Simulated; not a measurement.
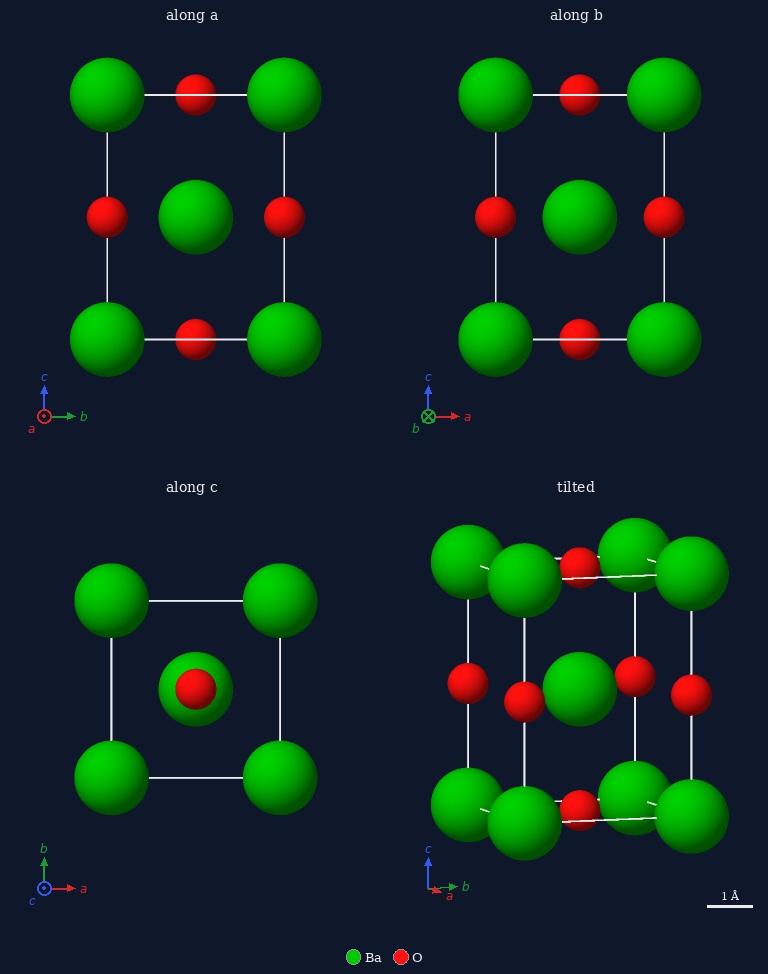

The figure gives a spheres-only picture of the atoms, viewed along the a axis, along the b axis, along the c axis and slightly off an axis. One conventional unit cell is framed, with atoms on its boundary repeated.

Lattice parameters: a = 3.8221 Å, b = 4.0181 Å, c = 5.5439 Å, α = 90.000°, β = 90.000°, γ = 90.000°.

### Convert the drawing into a CIF with its space group and independent sites.

```cif
data_structure
_symmetry_space_group_name_H-M 'I m m m'
_symmetry_Int_Tables_number 71
_cell_length_a 3.8221
_cell_length_b 4.0181
_cell_length_c 5.5439
_cell_angle_alpha 90.000
_cell_angle_beta 90.000
_cell_angle_gamma 90.000
_cell_volume 85.14
loop_
_atom_site_label
_atom_site_type_symbol
_atom_site_symmetry_multiplicity
_atom_site_Wyckoff_symbol
_atom_site_fract_x
_atom_site_fract_y
_atom_site_fract_z
_atom_site_occupancy
Ba1 Ba 2 a 0.0000 0.0000 0.0000 1
O1 O 2 c 0.5000 0.5000 0.0000 1
```

Origin of the cell: a structure type filled with these elements by a generator (whether the compound takes this form wasn't checked). Earlier steps of the study may have refined or changed the cell and positions. It was run through an electronic-structure code as a DFT input.

The run behind this (2 atoms in its input) took 27 s on 2 threads (processor not recorded). The command was `dft run input.yaml --threads 2 --pin off --max-ram 2211MiB --backend cpu --events-out ev --progress --plain --runs-dir out`. The program was a development build.
